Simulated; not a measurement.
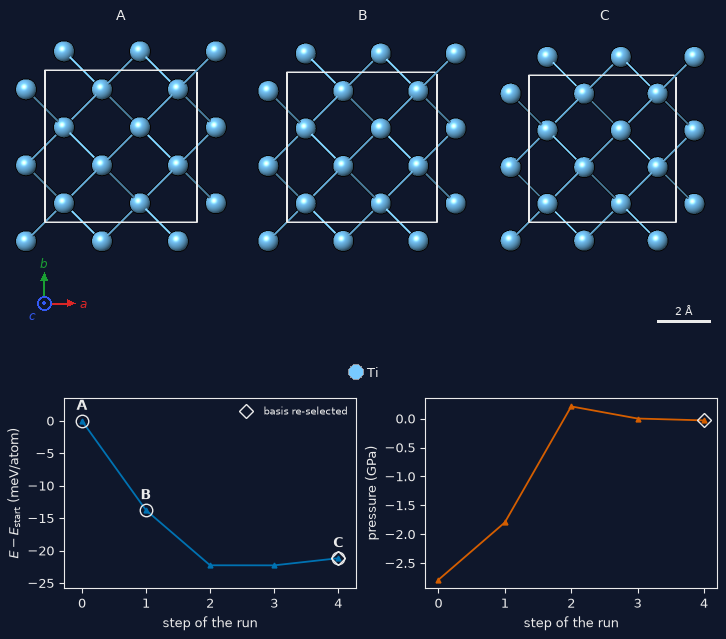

Frames of a relaxation of solid Ti (a generated structure, set up in Fd-3m), marked on the history of the run. The picture is a ball-and-stick view of the conventional cell (4 times the calculation's cell), seen along the c axis. Lengths and directions refer to the drawn axes.

Phase: diamond.

Theory: DFT, r2SCAN, plane waves (500 eV) with PAW, scalar-relativistic.

Input file:
```yaml
crystal:
  lattice:
    - [0.0, 2.8780170575, 2.8780170575]
    - [2.8780170575, 0.0, 2.8780170575]
    - [2.8780170575, 2.8780170575, 0.0]
  atoms:
    - { symbol: Ti, position: [0.125, 0.125, 0.125] }
    - { symbol: Ti, position: [0.875, 0.875, 0.875] }
hamiltonian:
  xc: r2scan
  pseudopotentials:
    kind: paw
    paw:
      Ti: "pseudopotentials/Ti.paw"
basis:
  ecutwfc: 500
  fft_grid_basis: typed
kpoints:
  mp_grid: { grid: [10, 10, 10], shift: [0, 0, 0] }
magnetization:
  spin_polarized: false
scf:
  occupations: { method: fermi_dirac, width: 0.1 }
relax:
  max_steps: 60
  f_tol: 0.01
  cell: {}
```

Launched with:
```bash
dft run input.yaml --threads 1 --pin off --max-ram 3584MiB --backend cpu --events-out ev --progress --plain --runs-dir out
```

What happens along the run?

No atom moves by more than 0.005 Å relative to the cell. Cell: a = b = c 5.756 → 5.568 Å (−3.3 %). Volume −9.5 %. Some distances before and after: Ti1–Ti2 2.492 → 2.411 Å. The space group stays Fd-3m (No. 227). Over 3 accepted moves (4 points after the start) the energy falls by 21.2 meV per atom. All forces vanish by symmetry, so only the cell relaxes. The pressure goes from −2.79 to −0.03 GPa. At 1 point the geometry stayed and the basis and grid were re-selected for the new cell (energy shift of 1.1 meV per atom at most each time). The run took 32 s on 1 thread of Intel(R) Xeon(R) Platinum 8259CL CPU @ 2.50GHz (Skylake/Cascade Lake) (shared host), peak memory 0.65 GiB. Energy changes below include the shifts from bases selected anew. From step 0 to 1: volume −3.9 %, energy −13.8 meV per atom. From step 1 to 4: volume −5.9 %, energy −7.4 meV per atom.

```
step  E − E(0), meV/atom  pressure, GPa  volume, Å³/atom                      note
   0                0.00          -2.79           23.839                          
   1              -13.77          -1.80           22.920                          
   2              -22.25           0.21           21.426                          
   3              -22.26           0.00           21.574                          
   4              -21.17          -0.03           21.574  same geometry, new basis
```
